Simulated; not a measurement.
System: tetragonally strained zincblende ZnSe, space group I-4m2, 2 atoms in the primitive cell, relaxed with r2SCAN, then under −3 % epitaxial xy strain; a = 3.885 Å, c = 5.859 Å (tetragonal axes). Run without spin-orbit coupling: r2SCAN, built-in PAW set, 8×8×8 k mesh, 500 eV cutoff, fixed occupations. Run with it: r2SCAN, built-in PAW set, 8×8×8 k mesh, 500 eV cutoff, Fermi-Dirac smearing of 0.02 eV. Neither carries moments.

Without spin-orbit coupling the direct gap is 1.88 eV at Γ.

Question: What does spin-orbit coupling change near the gap?

Answer: Without it a twofold level lies 0.282 eV above a single one. The coupling mixes them into three pairs, the lower two 0.136 and 0.521 eV under the top one. The vertical gap goes from 1.88 to 1.76 eV at Γ. The smallest gap over all k points computed narrows from 1.88 eV (valence top at Γ, conduction bottom at Γ) to 1.76 eV.

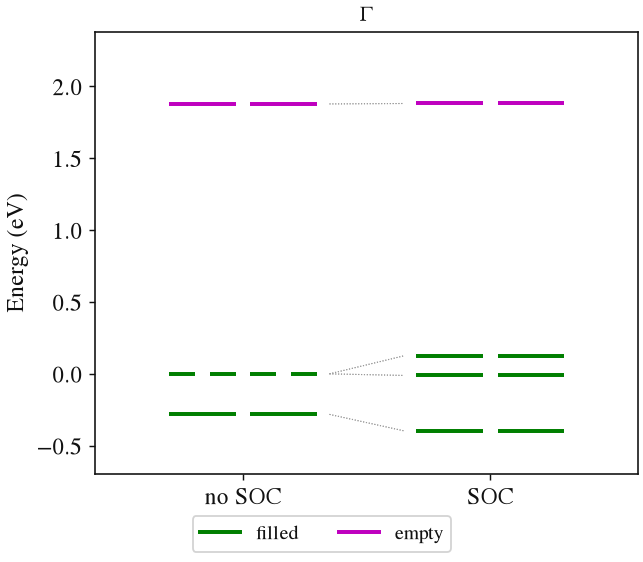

Levels at Γ, each bar one state with spin counted. Zero is the valence top without spin-orbit coupling, and the two sets are aligned on the mean of the six top valence states at Γ.

The PAW data sets were made with another functional. LDA, GGA and most meta-GGA functionals understate gaps.

Of two timed runs behind this (inputs of 2 atoms), the shorter needed 5.4 s of wall time and the longer 16 s, on 2 threads of AMD EPYC 7R13 (Zen 3), plus one NVIDIA H100 GPU for one of the runs. Of these: r2SCAN single point, 5.4 s on 2 threads. The hosts were shared, and the program was a development build.
